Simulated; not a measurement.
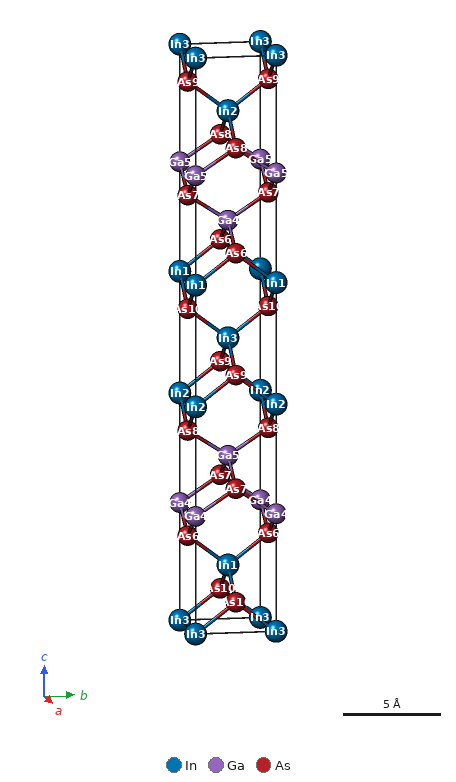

Fig. 1: The starting structure (ball-and-stick view of the cell 2 times as large as that of the calculation, set on its symmetry axes, seen slightly off an axis; atoms are numbered from 1 in the order of the input). An atom can appear more than once, as a periodic image.

**Run report: In3Ga2As5, geometry relaxation (part 1 of 2)**

The run: geometry relaxation of In3Ga2As5 (I-4m2, 10 atoms in the cell). Method and program: DFT PBE, scalar-relativistic, plane waves, PAW, no spin polarisation.

The structure was made by a generator, so it may or may not be a known phase. Figures and captions count atoms from 1; the log counts them from 0 in places.

### The input
```yaml
crystal:
  lattice:
    - [-2.120701, 2.120701, 15.1108959]
    - [2.120701, -2.120701, 15.1108959]
    - [2.120701, 2.120701, -15.1108959]
  atoms:
    - { symbol: In, position: [0.605571, 0.605571, 0.0] }
    - { symbol: In, position: [0.394429, 0.394429, 0.0] }
    - { symbol: In, position: [0.0, 0.0, 0.0] }
    - { symbol: Ga, position: [0.204204, 0.204204, 0.0] }
    - { symbol: Ga, position: [0.795796, 0.795796, 0.0] }
    - { symbol: As, position: [0.158757, 0.658757, 0.5] }
    - { symbol: As, position: [0.75, 0.25, 0.5] }
    - { symbol: As, position: [0.341243, 0.841243, 0.5] }
    - { symbol: As, position: [0.947206, 0.447206, 0.5] }
    - { symbol: As, position: [0.552794, 0.052794, 0.5] }
basis:
  ecutwfc: 420
kpoints:
  mp_grid: { grid: [12, 12, 12] }
hamiltonian:
  xc: pbe
scf:
  occupations: { method: gaussian, width: 0.1 }
output:
  forces: true
  stress: true
  eigenvalues: true
  write_density: true
  write_potential: true
  elf: true
  volumetric_format: npy
relax:
  adjacent_minimum: "off"
  f_tol: 0.01
  max_steps: 80
  cell: { stress_tol: 0.05 }
```

Hardware: 4 threads of AMD EPYC (Zen 3), 32 GiB of memory available, shared host.

Run as:
```bash
dft run input.yaml --threads 4 --pin off --max-ram 8192MiB --backend cpu --events-out ev --progress --plain --runs-dir out
```

### The program's output
```
basis.fft_grid_basis auto: the FFT boxes are laid along the combinations [[1, -1, 0], [0, 1, 0], [1, 0, 1]] of the cell's own vectors, 5.998, 15.406 and 4.241 Å long. The dense box has 45×108×30 points. Along the cell's own vectors, as sized, it would have 108×108×108, 8.64 times as many. Of the 8 symmetry operations that the crystal satisfies within crystal.symmetry.tolerance (time reversal apart; of a slab, those that keep its plane) the dense box along the cell's own vectors carries 8, and the one as laid loses 7 of those. basis.fft_grid_basis: typed keeps the cell's own vectors: state it where this run's energies or levels are differenced outside the engine with another run's, or held beside a run that keeps those vectors. Those combinations have planes normal to reciprocal vector 3, as the cell's own vectors have. Each planar average written beside output.write_density, output.write_potential has a row for each plane of the box: 30. The volumetric files lie along those combinations, not along the cell's own vectors: a cube or XSF file states them, and fields.json those of NumPy files.
Engine: dft, x86_64-unknown-linux-gnu
Pseudopotentials: kind: paw
Pseudopotential: In, paw, valence charge 13, recommended cutoff 420 eV (normal), In.paw
Pseudopotential: Ga, paw, valence charge 13, recommended cutoff 420 eV (normal), Ga.paw
Pseudopotential: As, paw, valence charge 15, recommended cutoff 420 eV (normal), As.paw
Functional definition: PBE
  parameter kappa = 0.804
  parameter beta = 0.06672455060314922
  exchange = pbe_x(kappa = kappa, mu = beta*pi^2/3)
  correlation = pbe_c(beta = beta)
Crystal: 10 atoms, lattice volume = 271.837 Å³
Basis set: ecut = 420 eV, 5283 PW (Γ), FFT grids on a1−a2, a2, a1+a3, exchange–correlation on 90×216×60 points (8 copies of the dense FFT grid, shifted against one another)
Bands: 84, of which v1, the nominal top of the filled ones, is band 70 counted from 1 (69 counted from 0)
Symmetry: 8 space group operations
Space group: I-4m2 (ITA 119), of the structure as read, at distance tolerance 6.5e-5 Å
k-points: 163 of 1728 (time reversal used)
Non-local potential: In, projectors of the file, l = 0: 2, l = 1: 2, l = 2: 2, l = 3: 2
Non-local potential: Ga, projectors of the file, l = 0: 2, l = 1: 2, l = 2: 3, l = 3: 1
Non-local potential: As, projectors of the file, l = 0: 2, l = 1: 2, l = 2: 3, l = 3: 1
PAW form: soft (Blöchl's): semilocal exchange-correlation on the pseudo side does not see the compensation charge
PAW one-centre angular grid: In, 590 points (default); XC on 64 Gauss nodes
PAW one-centre angular grid: Ga, 590 points (default); XC on 64 Gauss nodes
PAW one-centre angular grid: As, 590 points (default); XC on 64 Gauss nodes
Initial density: superposition of atomic densities (neutral atoms: chi_scale 0, normalization atom), corrected by the library's trained network
Initial wavefunctions: pseudopotential atomic-orbital guess
Functional: x = pbe(κ = 0.804, μ = 0.2195149727645171), c = pbe(β = 0.06672455060314922)
SCF iter   1: F=—  HF=-48642.951878 eV  |F-HF|=—  |Δ(HF+E_count)|=         —  Δρ=2.13e-3  dr2=3.29e-2  ethr=1.77e-3  ⟨swp⟩=6.0  Hψ=49333  notcnv=0  defer=16
preconditioner: auto → Resta (q_TF=auto, 2.443 Å⁻¹)  ε∞=3.4  [insulator: Δε(μ)=0.228 eV  Ē_g=13.861 eV  σ=0.100 eV  W_gap=0.74  n_scr=78 (ndim 8)  ℏωp=21.4 eV  f_vac=0.112  D(μ)=0.09/eV (n_scr^D=0)  ε∞_Penn≈3.4]
SCF iter   2: F=—  HF=-48642.939433 eV  |F-HF|=—  |Δ(HF+E_count)|=   1.24e-2  Δρ=1.14e-3  dr2=6.19e-3  ethr=2.35e-5  ⟨swp⟩=2.3  Hψ=21959  notcnv=0  defer=24
SCF iter   3: F=—  HF=-48642.938594 eV  |F-HF|=—  |Δ(HF+E_count)|=   8.39e-4  Δρ=4.71e-4  dr2=1.50e-3  ethr=4.42e-6  ⟨swp⟩=2.0  Hψ=19750  notcnv=0  defer=24
SCF iter   4: F=—  HF=-48642.938708 eV  |F-HF|=—  |Δ(HF+E_count)|=   1.14e-4  Δρ=2.18e-4  dr2=2.34e-4  ethr=1.07e-6  ⟨swp⟩=2.9  Hψ=21207  notcnv=0  defer=24
SCF iter   5: F=—  HF=-48642.938794 eV  |F-HF|=—  |Δ(HF+E_count)|=   8.63e-5  Δρ=8.52e-5  dr2=4.39e-5  ethr=1.67e-7  ⟨swp⟩=2.0  Hψ=21380  notcnv=0  defer=24
SCF iter   6: F=—  HF=-48642.938850 eV  |F-HF|=—  |Δ(HF+E_count)|=   5.59e-5  Δρ=3.74e-5  dr2=8.15e-6  ethr=3.14e-8  ⟨swp⟩=2.0  Hψ=21107  notcnv=0  defer=24
SCF iter   7: F=—  HF=-48642.938851 eV  |F-HF|=—  |Δ(HF+E_count)|=   1.44e-6  Δρ=1.78e-5  dr2=7.81e-7  ethr=5.82e-9  ⟨swp⟩=2.0  Hψ=23825  notcnv=0  defer=24
SCF iter   8: F=-48642.938853 eV  HF=-48642.938852 eV  |F-HF|=6.19e-8  |Δ(HF+E_count)|=   1.24e-6  Δρ=4.67e-6  dr2=5.97e-8  ethr=7.14e-11  ⟨swp⟩=11.1  Hψ=100030  notcnv=0
SCF 1 converged in 8 iterations: F = -48642.938853 eV  dr2 = 5.97e-8
  greatest PAW one-centre occupation: 0.999 electrons in one spin orbital (limit 2), on the As atom at site 7 (counted from 0), in its partial waves of l = 2
relax step   1: F+E_penalty+E_count = -48642.93885256 eV  Δ(F+E_penalty+E_count) = +0.000e0 eV  max|allowed force component| = 9.404e-3 eV/Å  Δτ_max = 0.0000 Å  P = -0.026 GPa  Ω = 271.837 Å³  (8 SCF iters, dr2 threshold 1.00e-7 eV, accepted)
Initial density: handed on by an earlier stage of this run
Initial wavefunctions: pseudopotential atomic-orbital guess (no wavefunctions were taken with the density)
iter 1 solved again at ethr=3.93e-7 eV; its pass at ethr=3.10e-3 eV (dr2=5.50e-4 eV) is discarded
SCF iter   1: F=—  HF=-48642.938846 eV  |F-HF|=—  |Δ(HF+E_count)|=         —  Δρ=4.27e-6  dr2=5.15e-8  ethr=3.93e-7  ⟨swp⟩=2.4  Hψ=77538  notcnv=0
eigensolver tolerance schedule: the retry pair's looser diagonalisation over-reported the residual by 10675.64 of it (diagonalisation noise at an unbounded share of the residual, at the tolerance the schedule requests for it); recorded, not acted on — ethr = c·dr2/N_el stays at c = 1.0e-1
preconditioner: auto → Resta (q_TF=auto, 2.443 Å⁻¹)  ε∞=3.4  [insulator: Δε(μ)=0.229 eV  Ē_g=13.849 eV  σ=0.100 eV  W_gap=0.73  n_scr=78 (ndim 8)  ℏωp=21.4 eV  f_vac=0.104  D(μ)=0.09/eV (n_scr^D=0)  ε∞_Penn≈3.4]
SCF iter   2: F=—  HF=-48642.938853 eV  |F-HF|=—  |Δ(HF+E_count)|=   6.54e-6  Δρ=2.80e-6  dr2=2.20e-8  ethr=3.68e-11  ⟨swp⟩=3.0  Hψ=31464  notcnv=0
SCF iter   3: F=—  HF=-48642.938853 eV  |F-HF|=—  |Δ(HF+E_count)|=   4.82e-8  Δρ=1.61e-6  dr2=8.99e-9  ethr=1.57e-11  ⟨swp⟩=2.0  Hψ=16770  notcnv=0
SCF iter   4: F=—  HF=-48642.938853 eV  |F-HF|=—  |Δ(HF+E_count)|=   3.32e-8  Δρ=6.75e-7  dr2=5.11e-9  ethr=6.42e-12  ⟨swp⟩=2.0  Hψ=21030  notcnv=0
SCF iter   5: F=—  HF=-48642.938853 eV  |F-HF|=—  |Δ(HF+E_count)|=   2.71e-9  Δρ=2.23e-7  dr2=3.81e-10  ethr=3.65e-12  ⟨swp⟩=2.0  Hψ=21028  notcnv=0
SCF iter   6: F=-48642.938853 eV  HF=-48642.938853 eV  |F-HF|=0.00e0  |Δ(HF+E_count)|=  2.04e-10  Δρ=9.90e-8  dr2=4.01e-11  ethr=1.00e-12  ⟨swp⟩=5.0  Hψ=62141  notcnv=0
SCF 2 converged in 6 iterations: F = -48642.938853 eV  dr2 = 4.01e-11
  greatest PAW one-centre occupation: 0.999 electrons in one spin orbital (limit 2), on the As atom at site 5 (counted from 0), in its partial waves of l = 2
relax step   2: F+E_penalty+E_count = -48642.93885264 eV  Δ(F+E_penalty+E_count) = -7.459e-8 eV  max|allowed force component| = 9.382e-3 eV/Å  Δτ_max = 0.0000 Å  P = -0.026 GPa  Ω = 271.837 Å³  stress off target by 4.64e-2 GPa  SCF on the basis re-selected at this cell (its energy is not comparable with the rows above)  (6 SCF iters)
```

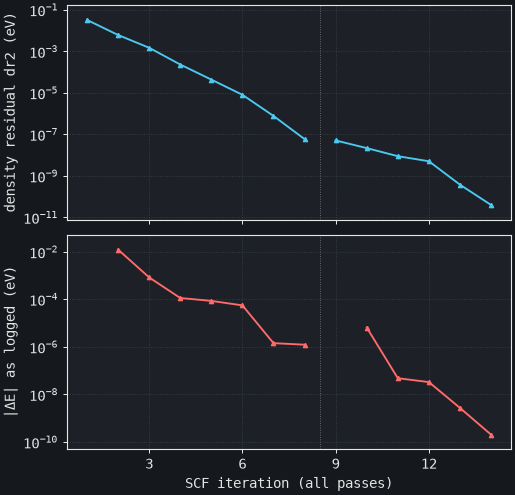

Fig. 2: Convergence of the self-consistent field: density residual dr2 and size of the energy change against the SCF iteration. The dotted lines part the SCF passes of the relaxation: geometry steps, rejected trials and re-solves on a re-selected basis. The passes take 8 and 6 iterations.

```
basis re-selected at this cell: Δ(F+E_penalty+E_count) = -7.459e-8 eV, ΔP = +0.000 GPa vs the last step (what re-selecting the basis moved, of the pressure what is left beyond the Pulay correction that the steps carried, after the strain that the cell walked since its last selection, with what the two solves' SCF thresholds leave and, on support functions, any second-order correction that the steps lacked; it is no measure of the basis error at this ecutwfc). This SCF's stress stands 4.64e-2 GPa from its target on what of the cell is left free (relax.cell.stress_tol is 5.00e-2 GPa) and its largest allowed force component is 9.38e-3 eV/Å (relax.f_tol is 1.00e-2 eV/Å): within both
SCF converged after 6 iterations
Free energy (F): -48642.938853 eV
Harris-Foulkes:  -48642.938853 eV  (|F-HF|=0.00e0)
Internal energy: -48642.938390 eV  (E = F + TS)
E sigma→0 (E₀):  -48642.938621 eV
Entropy (-TS):   -0.000463 eV (-0.046 meV/atom)
Fermi energy:    7.319032 eV
--- Per-component energies (eV) ---
  E_band       = -1653.972153
  E_kinetic    = 1472.033234
  E_local      = -18394.888564  (includes V_loc(G=0)·N_el)
  E_nonlocal   = -1401.605356
  E_hartree    = 9026.629773
  E_xc         = -1177.004529
  E_vxc        = -806.005237  (∫ρ·V_xc dr)
  E_paw        = -25620.964159  (= ΣΔE_a)
  E_vpaw       = -576.766242  (= ΣTr[D̂ρ^β])
  E_aug_tail   = -0.000074  (compensation charges beyond the density's cutoff)
  E_ewald      = -12547.138715
  E_smearing   = -0.000463  (= −TS)
  E_closure    = 0.000000  (closes the sum)
  Σ components = -48642.938853   (vs F -48642.938853, Δ=0.00e0)
--- Forces (eV/Å), atoms counted from 1 ---
  atom   1  In    -0.00000000     0.00000000     0.00423213
  atom   2  In    -0.00000000     0.00000000    -0.00423213
  atom   3  In    -0.00000000     0.00000000    -0.00000000
  atom   4  Ga    -0.00000000     0.00000000    -0.00738744
  atom   5  Ga    -0.00000000     0.00000000     0.00738744
  atom   6  As     0.00000000    -0.00000000    -0.00938238
  atom   7  As     0.00000000     0.00000000     0.00000000
  atom   8  As     0.00000000     0.00000000     0.00938238
  atom   9  As     0.00000000     0.00000000    -0.00424882
  atom  10  As     0.00000000     0.00000000     0.00424882
  max |Σ_I F_I| component: 4.42e-17 eV/Å
--- Stress (GPa, compression-positive) ---
       -0.015123       0.000000       0.000000
        0.000000      -0.015123       0.000000
        0.000000       0.000000      -0.046354
  P = ⅓ Tr σ = -0.0255 GPa (-0.255 kbar)
--- Band table (eV; the first three rows and the last of 163) ---
```

Time and hardware: the PBE cell relaxation behind this (10 atoms in its input) took 5.7 min (wall time) on 4 threads of AMD EPYC 7R43 (Zen 3). The machine was shared, and the program was a development build.
